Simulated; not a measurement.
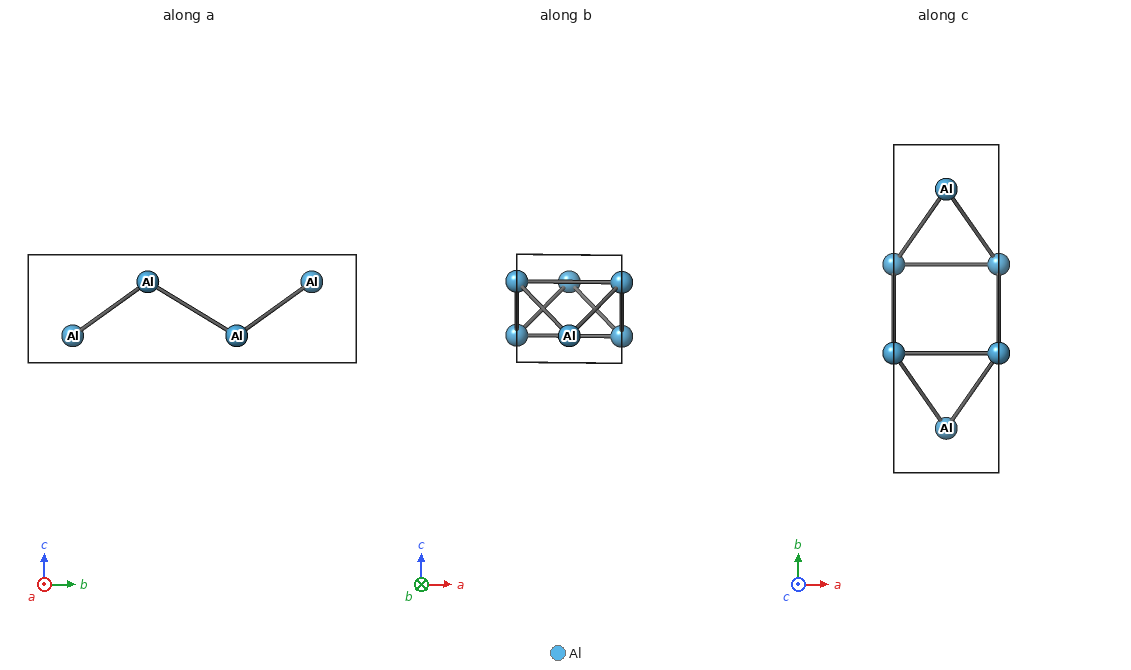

The figure gives a ball-and-stick picture of the atoms, viewed along the a axis, along the b axis and along the c axis. The lines enclose the drawn cell (a repeat of the simulation cell); boundary atoms appear with their images.

Lattice parameters: a = 2.764 Å, b = 8.633 Å, c = 2.841 Å, α = 90.00°, β = 90.60°, γ = 90.00°. Put a along x and b in the xy plane.

### Record the structure as a POSCAR file, with free fractional coordinates to two decimals.

```
Al
1.0
     2.764    0.000    0.000
     0.000    8.633    0.000
    -0.030    0.000    2.841
Al
4
Direct
  0.50 0.14 0.25
  0.00 0.64 0.25
  0.50 0.86 0.75
  0.00 0.36 0.75
```

Origin of the cell: a structure type filled with this element by a generator (whether the element takes this form wasn't checked). Earlier steps of the study may have refined or changed the cell and positions. It went into a calculation with the program.

Cost: the run behind this (2 atoms in its input) needed 41 s of wall time on 2 threads (processor not recorded). The program was a development build.
